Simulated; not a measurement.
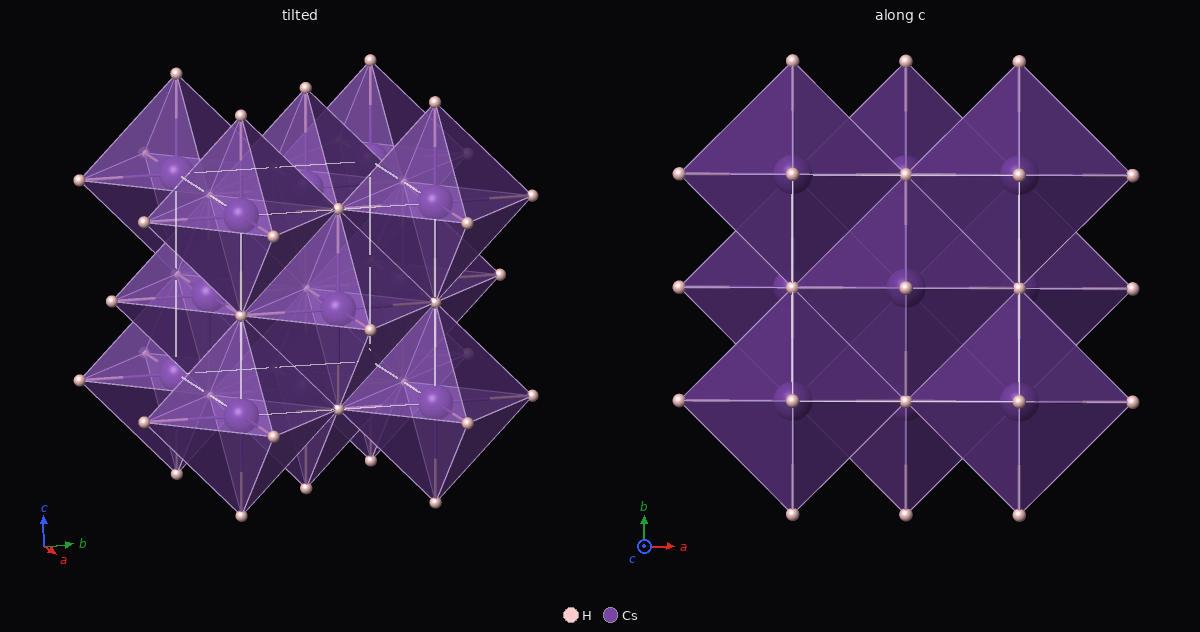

Polyhedral model, viewed slightly off an axis and along the c axis. The drawn cell (a repeat of the simulation cell) is outlined; an atom on or near a face, edge or corner is repeated at each equivalent position. Some atoms of the next cells are drawn as well.

CsH, a = 6.391 Å, b = 6.391 Å, c = 6.391 Å, α = 90.22°, β = 90.22°, γ = 90.22°. Strictly the space group is R-3m (No. 166, within 0.01 Å). It is a distorted form of a face-centred cubic structure, space group Fm-3m (No. 225) within 0.25 Å: rock salt (NaCl type). Provenance: a structure type filled with these elements by a generator (whether the compound takes this form wasn't checked). The cell was then strained or its atoms displaced on purpose. An electronic-structure calculation with the program was run on it.

This one geometry was computed with an electronic-structure code (DFT, plane waves, PAW) at three levels of theory: PBE, HSE06 and r2SCAN. It was relaxed with r2SCAN and then strained.

How does the band gap change with the level of theory?

PBE: a gap of 2.33 eV, indirect, though the smallest direct gap is only 4 meV larger; r2SCAN: a gap of 2.68 eV, indirect, though the smallest direct gap is only 1 meV larger; HSE06: a gap of 3.26 eV, indirect, though the smallest direct gap is only 3 meV larger.

Collect the results in a table.

| level | cutoff (eV) | k-mesh of the run's cell | gap (eV) | pressure (GPa) |
| --- | --- | --- | --- | --- |
| PBE | 420 | 8×8×8 | 2.33 | 0.2 |
| HSE06 | 420 | 6×6×6 | 3.26 | 0.1 |
| r2SCAN | 500 | 8×8×8 | 2.68 | -0.1 |

Gaps are taken on the k-mesh, the band path or extra points of each run.

Wall-clock times with 2 atoms in the input: PBE single point, 0.62 s; r2SCAN single point, 1.3 s; HSE06 single point, 22 s. They ran on 4 threads (processor not recorded). Launch command: `dft run input.yaml --threads 4 --pin off --max-ram 3686MiB --backend cpu --events-out ev --progress --plain --runs-dir out`. Each time covers all that its run computed. The program was a development build.
